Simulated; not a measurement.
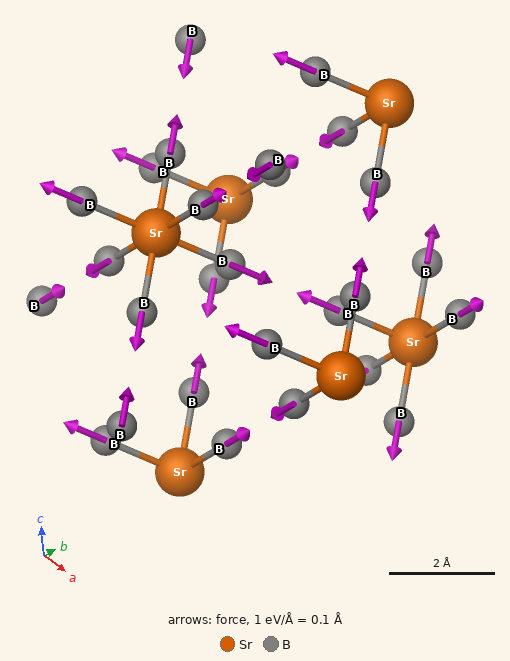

Starting geometry of crystalline SrB6 (a generated structure, set up in I4/mmm) (coarse preliminary run) with the computed forces as purple arrows. Style: ball-and-stick. Shown: the atoms within 5.0 Å of the atom that moves most (axes of the cell of the calculation), slightly off an axis.

Theory: DFT PBE, scalar-relativistic, plane waves, PAW.

Input
```yaml
crystal:
  lattice:
    - [-2.95526321, 2.95526321, 2.92680753]
    - [2.95526321, -2.95526321, 2.92680753]
    - [2.95526321, 2.95526321, -2.92680753]
  atoms:
    - { symbol: Sr, position: [0.0, 0.0, 0.0] }
    - { symbol: B, position: [0.0, 0.70852059, 0.70852059] }
    - { symbol: B, position: [0.0, 0.29147941, 0.29147941] }
    - { symbol: B, position: [0.71164656, 0.71164656, 0.0] }
    - { symbol: B, position: [0.28835344, 0.28835344, 0.0] }
    - { symbol: B, position: [0.70852059, 0.0, 0.70852059] }
    - { symbol: B, position: [0.29147941, 0.0, 0.29147941] }
basis:
  ecutwfc: 420
kpoints:
  mp_grid: { grid: [4, 4, 4] }
hamiltonian:
  xc: pbe
scf:
  occupations: { method: gaussian, width: 0.1 }
  lower_state_search: "off"
output:
  forces: true
  stress: true
  eigenvalues: true
relax:
  adjacent_minimum: "off"
  f_tol: 0.04
  max_steps: 70
  cell: { stress_tol: 0.4 }
```

Run as
```bash
dft run input.yaml --threads 1 --pin off --max-ram 2048MiB --backend cpu --events-out ev --progress --plain --runs-dir out
```

**What follows when this structure is relaxed?**

It isn't relaxed: the largest force vector, on B atoms, is 9.73 eV/Å. The atoms end up moving mostly along the starting forces (cosine between the two patterns 1.00). The energy falls by 18.797 eV per cell of the calculation in 9 accepted moves (11 points after the start). The largest force component goes from 9.7 to 0.0046 eV/Å. Pressure: 35.99 GPa at the start and 0.09 GPa at the end. At 2 points the geometry stayed and the basis and grid were re-selected for the new cell (energy shift of 0.126 eV per cell of the calculation at most each time). The largest moves relative to the cell, 0.65 Å, are those of B4 and B5. B5 goes along [1 1 0]. Sr stays in place. Cell: a = b = c 5.102 → 5.931 Å (+16.2 %), α 109.2° → 109.5°, β 109.2° → 109.5°, γ 110.0° → 109.5°. Volume +57.1 %. Among the contacts that change: Sr1–B4 1.688 → 2.628 Å, Sr1–B2 1.723 → 2.627 Å, B4–B5 2.478 → 1.594 Å, B2–B3 2.465 → 1.594 Å. New near contacts form: B2–B3 (2.46 → 1.59 Å), B4–B5 (2.48 → 1.59 Å), B6–B7 (2.46 → 1.59 Å). The space group (tolerance 0.01 Å) goes from I4/mmm (No. 139) to Im-3m (No. 229).

Timing: the PBE cell relaxation behind this (7 atoms in its input) took 28 s (wall time) on one thread of Intel Xeon Platinum 8259CL (Skylake/Cascade Lake), with a peak memory of 0.45 GiB. The host was shared with other jobs. The program was a development build.
